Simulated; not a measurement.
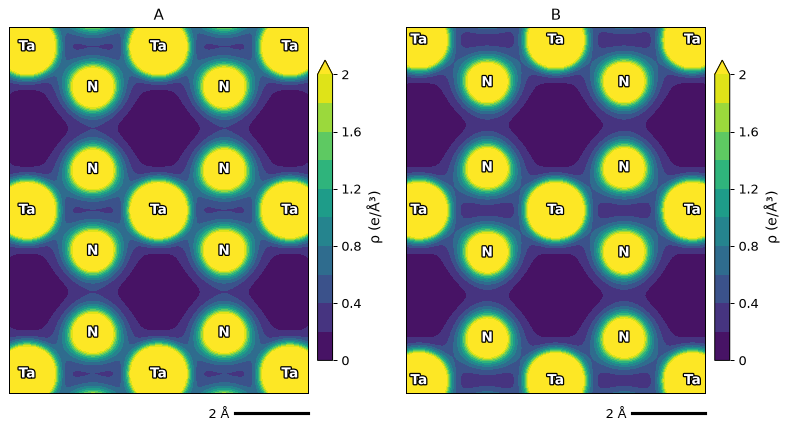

TaN. The valence electron density of two cells that differ in size, on the (010) plane of each (indices in the axes of the calculation cell), at one length scale and on one colour scale; one has 14.4 and the other 16.2 Å³ an atom.

The calculation used Kohn-Sham DFT of a periodic cell, PBE, built-in PAW.

The density is the valence pseudo-density of a PAW calculation; it isn't the true density close to the nuclei.

The larger cell:

```yaml
crystal:
  lattice:
    - [3.73488, 0.00000, 0.00000]
    - [0.00000, 3.73488, 0.00000]
    - [0.00000, 0.00000, 4.64994]
  atoms:
    - { symbol: Ta, position: [0.00000, 0.50000, 0.00000] }
    - { symbol: Ta, position: [0.50000, 0.00000, 0.50000] }
    - { symbol: N, position: [0.00000, 0.00000, 0.25000] }
    - { symbol: N, position: [0.00000, 0.00000, 0.75000] }
```

The smaller cell: a = 3.588 Å, b = 3.588 Å, c = 4.467 Å, α = 90.00°, β = 90.00°, γ = 90.00°.

Which panel shows the smaller cell, and what does the compression change?

Answer. Panel A is the smaller cell, by 11 % in volume. From the larger cell to the smaller, the shortest Ta–N contact goes from 2.20 to 2.11 Å, and the density at its midpoint from 0.6 to 0.71 e/Å³; the pressure goes from −27 to −9 GPa.

Cost: of two timed runs behind this (PBE single point; inputs of 4 atoms), the shorter took 2.1 s of wall time and the longer 2.4 s, on one thread of Intel Xeon at 2.3 GHz. Launch command: `dft run input.yaml --threads 1 --pin off --max-ram 3584MiB --backend cpu --events-out ev --progress --plain --runs-dir out`. The hosts were shared, so the times are rough. The program was a development build.
